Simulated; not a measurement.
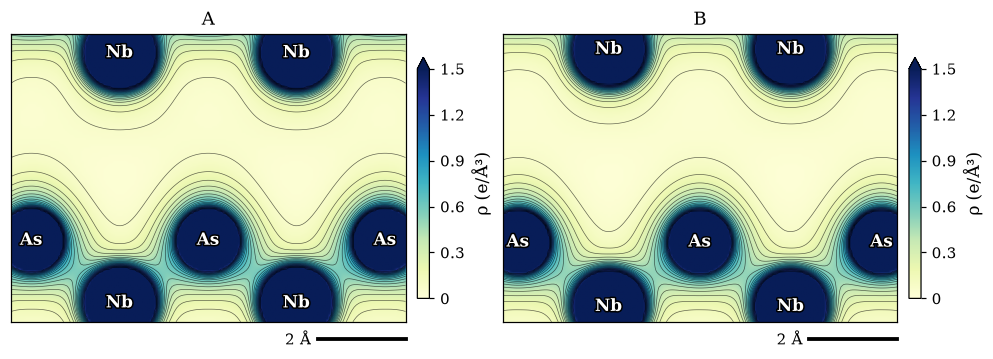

NbAs. The valence charge density (pseudo) of two cells that differ in size, on the (11̄0) plane of each (indices in the axes of the calculation cell), at one length scale and on one colour scale; one has 23.0 and the other 25.1 Å³ an atom.

Space group F-43m; started from the zinc blende prototype, which need not be the ambient phase.

The calculation used DFT r2SCAN, scalar-relativistic, plane waves, PAW.

Which panel shows the smaller cell, and what does the compression change?

Panel A is the smaller cell, by 8 % in volume. From the larger cell to the smaller, the shortest Nb–As contact goes from 2.53 to 2.46 Å, and the density at its midpoint from 0.51 to 0.56 e/Å³; the pressure goes from −3.1 to 6 GPa.

Timing: of two timed runs behind this (r2SCAN single point; inputs of 2 atoms), the shorter took 13 s of wall time and the longer 16 s, on one thread of Arm Neoverse V2. The hosts were shared, so the times are rough. The program was a development build.
